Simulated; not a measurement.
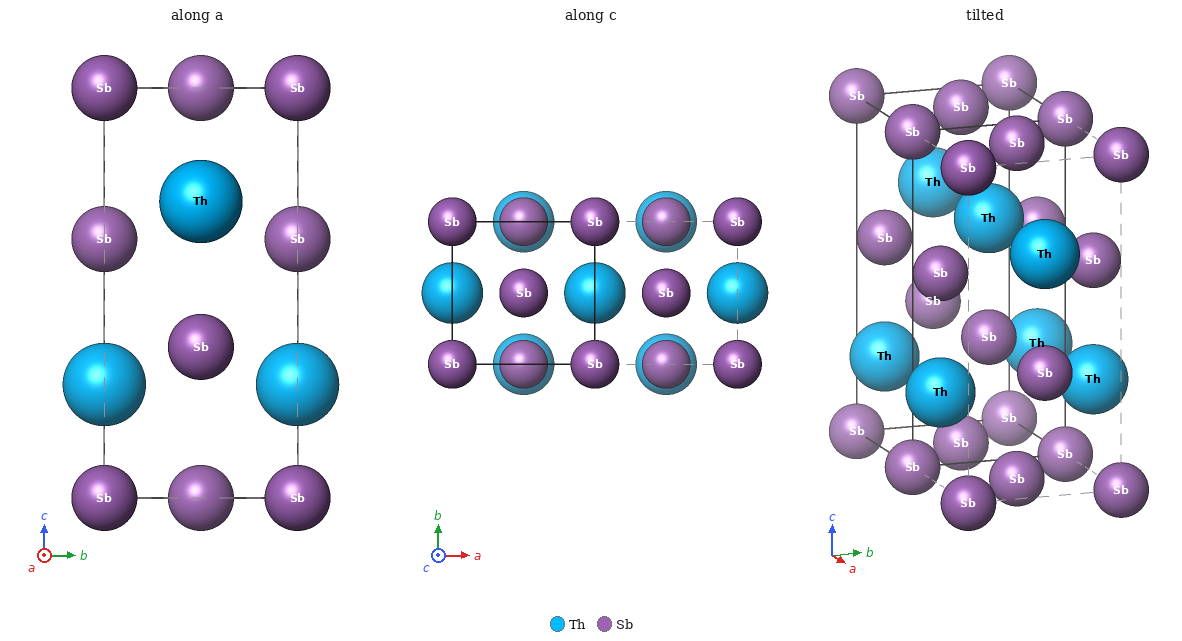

A spheres-only rendering, viewed along the a axis, along the c axis and slightly off an axis. The picture spans 2×1×1 cells, one conventional unit cell being drawn with solid lines. Cell: a = 4.484 Å, b = 4.484 Å, c = 9.513 Å, α = 90.00°, β = 90.00°, γ = 90.00°.

Caption:

- The structure is one of ThSb₂.
- The structure has P4/nmm (No. 129) symmetry and a primitive tetragonal lattice.
- Cell content 2 Th, 4 Sb; Z = 2.

The cell started as a structure type known for this compound. It was relaxed with the program, DFT PBEsol, scalar-relativistic, plane waves, PAW under a constraint or pressure on the cell, so some stress remains.

At this level of theory the cell isn't at rest (stretched, at -7 GPa), so its distances can differ from those at equilibrium, the more so the softer the solid.

Run time: the PBEsol fixed-volume relaxation behind this (6 atoms in its input) took 25 s of wall time on 4 threads of Arm Neoverse V1, with a peak memory of 0.61 GiB. The host was shared with other jobs. The program was a development build.
